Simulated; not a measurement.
# A homologous series of junctions, from (GeH2)2 chain with isocyanide ends, between Au (111) faces with adatoms, part 5 of 6

How fast does the conductance fall as the molecule grows?

DFT PBE, plane waves, PAW; relaxation of a junction, electrodes held but for their tips (the session's first sound run).

So far, conductance (G₀): step 3 (transmission between the leads, 84 atoms, molecule oligogermane 2, isocyanide …) 0.00162; step 6 (transmission between the leads, 87 atoms, molecule oligogermane 3, isocyanide …) 4.6e-4; step 9 (transmission, 90 atoms, molecule oligogermane 4, isocyanide ends, units 4) 0.00189.

### Step 11. Relaxing the junction, 93 atoms, molecule oligogermane 5, isocyanide ends, units 5

This step: DFT PBE, plane waves, PAW; relaxation of a junction, electrodes held but for their tips.

System of this step: (GeH2)5 chain with isocyanide ends, between Au (111) faces with adatoms. The cell holds 93 atoms: 74 Au, 2 C, 2 N, 5 Ge and 10 H. Cell: a = 8.825 Å, b = 8.825 Å, c = 37.264 Å, α = 90.0°, β = 90.0°, γ = 60.0°. Electrodes: Au (111) 3x3 face with an adatom; the apex atoms were set 15.984 Å apart; the free molecule is [C-]#[N+][GeH2][GeH2][GeH2][GeH2][GeH2][N+]#[C-]. Regions: lower lead, 37 atoms (37 Au); bridge, 19 atoms (2 C, 2 N, 5 Ge and 10 H); upper lead, 37 atoms (37 Au). The structure is stacked along c, and the current runs across the ab planes.

The bridge and the electrodes' tips relax, while 72 atoms stay at the lead's spacing, so that the ends still repeat as a lead.

input.yaml reads:

```yaml
crystal:
  lattice:
    - [8.8246926292, 0.0, 0.0]
    - [4.4123463146, 7.6424079975, 0.0]
    - [0.0, 0.0, 37.2639873038]
  atoms:
    - { symbol: Au, position: [0.722222222, 0.722222222, 0.0] }
    - { symbol: Au, position: [0.722222222, 0.055555556, 0.0] }
    - { symbol: Au, position: [0.722222222, 0.388888889, 0.0] }
    - { symbol: Au, position: [0.055555556, 0.722222222, 0.0] }
    - { symbol: Au, position: [0.055555556, 0.055555556, 0.0] }
    - { symbol: Au, position: [0.055555556, 0.388888889, 0.0] }
    - { symbol: Au, position: [0.388888889, 0.722222222, 0.0] }
    - { symbol: Au, position: [0.388888889, 0.055555556, 0.0] }
    - { symbol: Au, position: [0.388888889, 0.388888889, 0.0] }
    - { symbol: Au, position: [0.833333333, 0.833333333, 0.064453036] }
    - { symbol: Au, position: [0.833333333, 0.166666667, 0.064453036] }
    - { symbol: Au, position: [0.833333333, 0.5, 0.064453036] }
    - { symbol: Au, position: [0.166666667, 0.833333333, 0.064453036] }
    - { symbol: Au, position: [0.166666667, 0.166666667, 0.064453036] }
    - { symbol: Au, position: [0.166666667, 0.5, 0.064453036] }
    - { symbol: Au, position: [0.5, 0.833333333, 0.064453036] }
    - { symbol: Au, position: [0.5, 0.166666667, 0.064453036] }
    - { symbol: Au, position: [0.5, 0.5, 0.064453036] }
    - { symbol: Au, position: [0.944444444, 0.944444444, 0.128906072] }
    - { symbol: Au, position: [0.944444444, 0.277777778, 0.128906072] }
    - { symbol: Au, position: [0.944444444, 0.611111111, 0.128906072] }
    - { symbol: Au, position: [0.277777778, 0.944444444, 0.128906072] }
    - { symbol: Au, position: [0.277777778, 0.277777778, 0.128906072] }
    - { symbol: Au, position: [0.277777778, 0.611111111, 0.128906072] }
    - { symbol: Au, position: [0.611111111, 0.944444444, 0.128906072] }
    - { symbol: Au, position: [0.611111111, 0.277777778, 0.128906072] }
    - { symbol: Au, position: [0.611111111, 0.611111111, 0.128906072] }
    - { symbol: Au, position: [0.055555556, 0.055555556, 0.193359108] }
    - { symbol: Au, position: [0.055555556, 0.388888889, 0.193359108] }
    - { symbol: Au, position: [0.055555556, 0.722222222, 0.193359108] }
[... 7 lines left out ...]
    - { symbol: C, position: [0.366882075, 0.500000218, 0.297899673] }
    - { symbol: "N", position: [0.291203804, 0.500000341, 0.323254586] }
    - { symbol: Ge, position: [0.172220873, 0.500000491, 0.363179803] }
    - { symbol: Ge, position: [0.329384421, 0.500000713, 0.415480077] }
    - { symbol: Ge, position: [0.172276298, 0.500000663, 0.467773482] }
    - { symbol: Ge, position: [0.329384517, 0.50000053, 0.520066887] }
    - { symbol: Ge, position: [0.172220943, 0.500000366, 0.572367161] }
    - { symbol: "N", position: [0.291203872, 0.500000227, 0.612292376] }
    - { symbol: C, position: [0.366882119, 0.500000145, 0.63764729] }
    - { symbol: H, position: [0.153872233, 0.334266804, 0.363291915] }
    - { symbol: H, position: [0.988138549, 0.665734169, 0.363291858] }
    - { symbol: H, position: [0.347668556, 0.665770125, 0.415526373] }
    - { symbol: H, position: [0.513438089, 0.334231488, 0.415526397] }
    - { symbol: H, position: [0.153976213, 0.334243575, 0.46777347] }
    - { symbol: H, position: [0.988219133, 0.665757784, 0.467773496] }
    - { symbol: H, position: [0.347668783, 0.665769849, 0.520020595] }
    - { symbol: H, position: [0.513438093, 0.334231175, 0.520020559] }
    - { symbol: H, position: [0.153872267, 0.334266706, 0.572255058] }
    - { symbol: H, position: [0.988138624, 0.665734071, 0.572255099] }
[... 29 lines left out ...]
    - { symbol: Au, position: [0.611111111, 0.944444444, 0.935546964] }
    - { symbol: Au, position: [0.611111111, 0.277777778, 0.935546964] }
    - { symbol: Au, position: [0.944444444, 0.611111111, 0.935546964] }
    - { symbol: Au, position: [0.944444444, 0.944444444, 0.935546964] }
    - { symbol: Au, position: [0.944444444, 0.277777778, 0.935546964] }
    - { symbol: Au, position: [0.277777778, 0.611111111, 0.935546964] }
    - { symbol: Au, position: [0.277777778, 0.944444444, 0.935546964] }
    - { symbol: Au, position: [0.277777778, 0.277777778, 0.935546964] }
kpoints:
  mp_grid: { grid: [2, 2, 1] }
scf:
  occupations: { method: fermi_dirac, width: 0.1 }
hamiltonian:
  xc: pbe
relax:
  constraints:
    - { sites: [0, 1, 2, 3, 4, 5, 6, 7, 8, 9, 10, 11, 12, 13, 14, 15, 16, 17, 18, 19, 20, 21, 22, 23, 24, 25, 26, 27, 28, 29, 30, 31, 32, 33, 34, 35, 57, 58, 59, 60, 61, 62, 63, 64, 65, 66, 67, 68, 69, 70, 71, 72, 73, 74, 75, 76, 77, 78, 79, 80, 81, 82, 83, 84, 85, 86, 87, 88, 89, 90, 91, 92] }
  f_tol: 0.05
  max_steps: 35
```

On the command line:

```bash
$ dft run input.yaml --threads 16 --pin off --max-ram 61440MiB --backend cuda --events-out ev --progress --plain --runs-dir out --max-vram 78GiB
```

Numbers of over 12 decimals in the logs are rounded to 6 here.

What it wrote:

```text
[...]
SCF 1 converged in 11 iterations: F = -995940.735404 eV  dr2 = 4.63e-6
[...]
relax step   2: F+E_penalty+E_count = -995941.06078616 eV  Δ(F+E_penalty+E_count) = -3.254e-1 eV  max|allowed force component| = 6.718e-1 eV/Å  Δτ_max = 0.1916 Å  (6 SCF iters, dr2 threshold 1.00e-4 eV, accepted)
[...]
- { symbol: H, position: [1.000336, 0.653924, 0.587069] }
    - { symbol: Au, position: [0.505392, 0.505482, 0.683317] }
    - { symbol: Au, position: [0.277778, 0.277778, 0.742188] }
    - { symbol: Au, position: [0.277778, 0.611111111, 0.742188] }
    - { symbol: Au, position: [0.277778, 0.944444, 0.742188] }
    - { symbol: Au, position: [0.611111111, 0.277778, 0.742188] }
[...]
- { symbol: Au, position: [0.944444, 0.277778, 0.935547] }
    - { symbol: Au, position: [0.277778, 0.611111111, 0.935547] }
    - { symbol: Au, position: [0.277778, 0.944444, 0.935547] }
    - { symbol: Au, position: [0.277778, 0.277778, 0.935547] }
```

It took 34 s on 1 × NVIDIA GB200 with 16 threads of Arm Neoverse V2, shared host; peak memory 2 GiB.

Step by step:

```
step  energy less that of the first step (eV)  largest force component (eV/Å)
   1                                   0.0000                          2.3724
   2                                  -0.3254                          0.6718
   3                                  -0.4544                          0.5612
   4                                  -0.4913                          0.2984
   5                                  -0.5045                          0.0507
   6                                  -0.5081                          0.0648
   7                                  -0.5062                          0.1151
   8                                  -0.5105                          0.0502
   9                                  -0.5084                          0.1109
  10                                  -0.5129                          0.0380
  11                                  -0.5145                          0.0474
  12                                  -0.5162                          0.0501
  13                                  -0.5165                          0.0286
  14                                  -0.5165                          0.0286
```

Relaxation steps 7, 9 were tried and not accepted.

The atoms that moved most (Å):

```
atom      dx      dy      dz  length
 H47   0.056   0.090  -0.552   0.562
 H56   0.056  -0.090   0.552   0.562
 H55   0.107  -0.106   0.509   0.531
 H48   0.107   0.106  -0.509   0.531
 C46   0.434  -0.040  -0.073   0.442
 C38   0.434   0.040   0.073   0.442
 H52  -0.354  -0.018   0.027   0.356
 H51  -0.354   0.018  -0.027   0.356
```

The largest force component on a free atom ends at 0.029 eV/Å, under the limit of 0.05. The apex atoms end 16.06 Å apart, and their nearest bridge atoms lie at 1.95 Å (Au–C) and 1.95 Å (Au–C).

### Step 12. Transmission between the leads, 93 atoms, molecule oligogermane 5, isocyanide ends, units 5

This step: DFT PBE, plane waves, PAW; transmission of a junction between electrodes.

The transmission is computed for this geometry in the same way.

input.yaml reads:

```yaml
crystal:
  lattice:
    - [8.8246926292, 0.0, 0.0]
    - [4.4123463146, 7.6424079975, 0.0]
    - [0.0, 0.0, 37.2639873038]
  atoms:
    - { symbol: Au, position: [0.722222222, 0.722222222, 0.0] }
    - { symbol: Au, position: [0.722222222, 0.055555556, 0.0] }
    - { symbol: Au, position: [0.722222222, 0.388888889, 0.0] }
    - { symbol: Au, position: [0.055555556, 0.722222222, 0.0] }
    - { symbol: Au, position: [0.0555555555, 0.055555556, 0.0] }
    - { symbol: Au, position: [0.0555555555, 0.388888889, 0.0] }
    - { symbol: Au, position: [0.388888889, 0.722222222, 0.0] }
    - { symbol: Au, position: [0.3888888885, 0.055555556, 0.0] }
    - { symbol: Au, position: [0.388888889, 0.388888889, 0.0] }
    - { symbol: Au, position: [0.8333333335, 0.833333333, 0.064453036] }
    - { symbol: Au, position: [0.833333333, 0.166666667, 0.064453036] }
    - { symbol: Au, position: [0.833333333, 0.5, 0.064453036] }
    - { symbol: Au, position: [0.166666667, 0.833333333, 0.064453036] }
    - { symbol: Au, position: [0.1666666665, 0.166666667, 0.064453036] }
    - { symbol: Au, position: [0.166666667, 0.5, 0.064453036] }
    - { symbol: Au, position: [0.5, 0.833333333, 0.064453036] }
    - { symbol: Au, position: [0.5, 0.166666667, 0.064453036] }
    - { symbol: Au, position: [0.5, 0.5, 0.064453036] }
    - { symbol: Au, position: [0.9444444445, 0.944444444, 0.128906072] }
    - { symbol: Au, position: [0.944444444, 0.277777778, 0.128906072] }
    - { symbol: Au, position: [0.9444444445, 0.611111111, 0.128906072] }
    - { symbol: Au, position: [0.277777778, 0.944444444, 0.128906072] }
    - { symbol: Au, position: [0.277777778, 0.277777778, 0.128906072] }
    - { symbol: Au, position: [0.277777778, 0.611111111, 0.128906072] }
    - { symbol: Au, position: [0.6111111115, 0.944444444, 0.128906072] }
    - { symbol: Au, position: [0.611111111, 0.277777778, 0.128906072] }
    - { symbol: Au, position: [0.611111111, 0.611111111, 0.128906072] }
    - { symbol: Au, position: [0.0555555555, 0.055555556, 0.193359108] }
    - { symbol: Au, position: [0.0555555555, 0.388888889, 0.193359108] }
    - { symbol: Au, position: [0.055555556, 0.722222222, 0.193359108] }
[... 7 lines left out ...]
    - { symbol: C, position: [0.4134441875, 0.5052615517, 0.2998491978] }
    - { symbol: "N", position: [0.323873231, 0.5096280303, 0.3238826319] }
    - { symbol: Ge, position: [0.1655308467, 0.5100533108, 0.3573475092] }
    - { symbol: Ge, position: [0.2965645139, 0.5026274667, 0.4152895103] }
    - { symbol: Ge, position: [0.1335290986, 0.5, 0.467773482] }
    - { symbol: Ge, position: [0.2991919806, 0.4973725333, 0.5202574537] }
    - { symbol: Ge, position: [0.1755841576, 0.4899466892, 0.5781994548] }
    - { symbol: "N", position: [0.3335012613, 0.4903719697, 0.6116643321] }
    - { symbol: C, position: [0.4187057392, 0.4947384483, 0.6356977662] }
    - { symbol: H, position: [0.1542599977, 0.346075665, 0.3484781908] }
    - { symbol: H, position: [0.9933050307, 0.6796156366, 0.3496382301] }
    - { symbol: H, position: [0.3188148756, 0.6649161703, 0.4177376876] }
    - { symbol: H, position: [0.4801625131, 0.3384626007, 0.4161250177] }
    - { symbol: H, position: [0.1126296509, 0.3366599964, 0.4670594788] }
    - { symbol: H, position: [0.9492896474, 0.6633400036, 0.4684874851] }
    - { symbol: H, position: [0.3186251137, 0.6615373993, 0.5194219462] }
    - { symbol: H, position: [0.4837310459, 0.3350838297, 0.5178092763] }
    - { symbol: H, position: [0.1729206673, 0.3203843634, 0.5859087339] }
    - { symbol: H, position: [1.0003356627, 0.653924335, 0.5870687732] }
[... 29 lines left out ...]
    - { symbol: Au, position: [0.6111111115, 0.944444444, 0.935546964] }
    - { symbol: Au, position: [0.611111111, 0.277777778, 0.935546964] }
    - { symbol: Au, position: [0.9444444445, 0.611111111, 0.935546964] }
    - { symbol: Au, position: [0.9444444445, 0.944444444, 0.935546964] }
    - { symbol: Au, position: [0.944444444, 0.277777778, 0.935546964] }
    - { symbol: Au, position: [0.277777778, 0.611111111, 0.935546964] }
    - { symbol: Au, position: [0.277777778, 0.944444444, 0.935546964] }
    - { symbol: Au, position: [0.277777778, 0.277777778, 0.935546964] }
kpoints:
  mp_grid: { grid: [4, 4, 1] }
scf:
  occupations: { method: fermi_dirac, width: 0.1 }
hamiltonian:
  xc: pbe
output:
  transmission: { leads: [[84, 0]], e_range: [-0.7, 0.7], de: 0.035, kmesh: [4, 4] }
  dos: { projected: true, e_range: [-5, 4] }
  write_potential: true
  write_density: true
  volumetric_format: npy
```

What it wrote:

```text
[...]
Crystal: 93 atoms, lattice volume = 2513.154 Å³
Basis set: ecut = 420 eV, 49091 PW (Γ)
Bands: 903, of which v1, the nominal top of the filled ones, is band 752 counted from 1 (751 counted from 0)
Symmetry: 2 space group operations
[...]
k-points: 7 of 16 (time reversal used)
[...]
transmission: 172 of 550 steps passed
[...]
SCF converged after 13 iterations
[...]
--- Transmission ---
  basis      : 595 plane waves across, 55 finite elements along
  points     : 10, standing for a mesh of 4 x 4
  on the GPU : 10 of these points
[...]
filled         : 0.6 meV under the level at which it is neutral
    channels       : 7.687500e0 a spin
[...]
junction   : crystal 0 to crystal 0, -0.50 to 34.36 Å
    transmission   : 2.765219e-4 a spin
[...]
resistance     : 3.0251e1 Ω µm² beyond half of each lead's own
```

Elapsed: 3.7 min, on 1 × NVIDIA GB200 with 16 threads; peak memory 18 GiB; 28 min of CPU time.

The transmission, one spin by energy, zero at the Fermi level:

```
energy (eV)  transmission, one spin
     -0.700                  3.0e-5
     -0.595                  4.2e-5
     -0.490                  7.5e-5
     -0.385                  1.2e-4
     -0.315                  8.5e-5
     -0.210                  1.1e-4
     -0.105                  1.7e-4
      0.000                  2.8e-4
      0.105                  5.0e-4
      0.210                 0.00114
      0.315                 0.00177
      0.385                 0.00225
      0.490                 0.00884
      0.595                   0.308
      0.630                   0.469
      0.700                   0.137
```

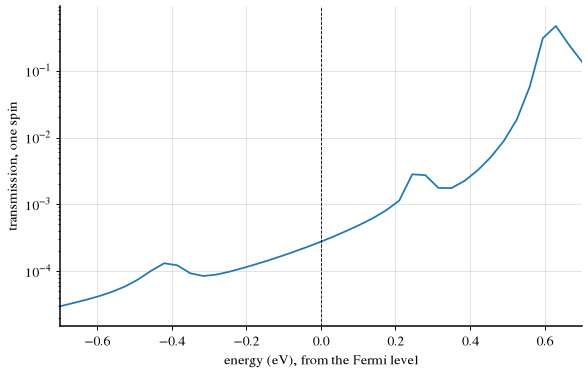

Transmission, one spin, plotted against energy.

The conductance is 2.9e-4 G₀. The conductance is 0.15 times that of the last run that gave one. The lead's Hamiltonian steps by 22.5 meV, which the program lets pass, though it counts in the error estimate. The largest term of the program's error estimate is 71 %, from the k-mesh.

### Step 13. Comparing the runs

Times are for 1 × NVIDIA GB200 with 16 threads of Arm Neoverse V2, shared host. The series side by side:

```
no.                         molecule  units  transmission at the Fermi level  step of the lead's Hamiltonian (meV)  conductance per area (S/m²)  conductance (G₀)  added resistance times area (Ω um²)     time  memory (GiB)
  1  oligogermane 2, isocyanide ends      2                         0.001599                                  21.2                      1.86e11          0.001621                                5.370  7.8 min            19
  2  oligogermane 3, isocyanide ends      3                          4.54e-4                                  21.8                      5.31e10           4.62e-4                                18.83  8.4 min            17
  3  oligogermane 4, isocyanide ends      4                         0.001803                                  22.2                      2.17e11          0.001889                                4.606    9 min            19
  4  oligogermane 5, isocyanide ends      5                          2.77e-4                                  22.5                      3.31e10           2.88e-4                                30.25  3.7 min            18
```

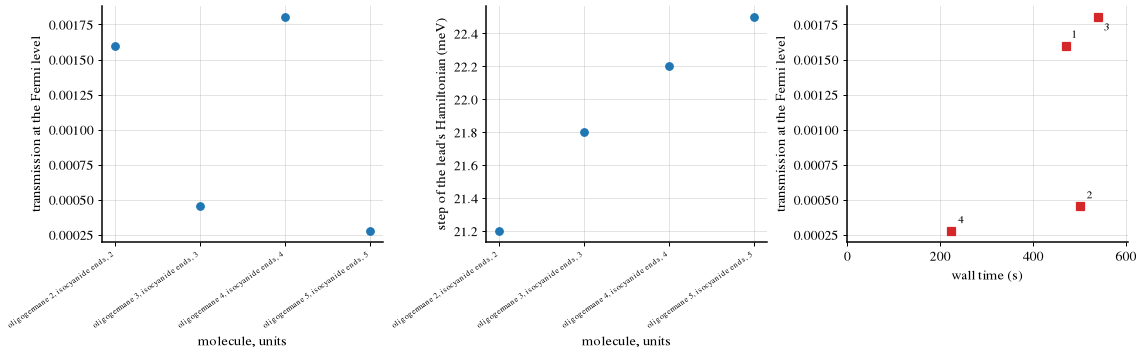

The series as plots; the last panel sets the first result against cost, with the runs numbered as in the table.

(Continued in part 6 of 6.)

[Logs are printed without paths, hosts, clocks, repeated set-up lines and the standing remarks that a program may print on its own settings, such as how far it seeks lower states.]

[Hosts, paths, dates, database ids (printed as entryN), source tags and the programs' standing remarks are cut or masked in the printed files.]
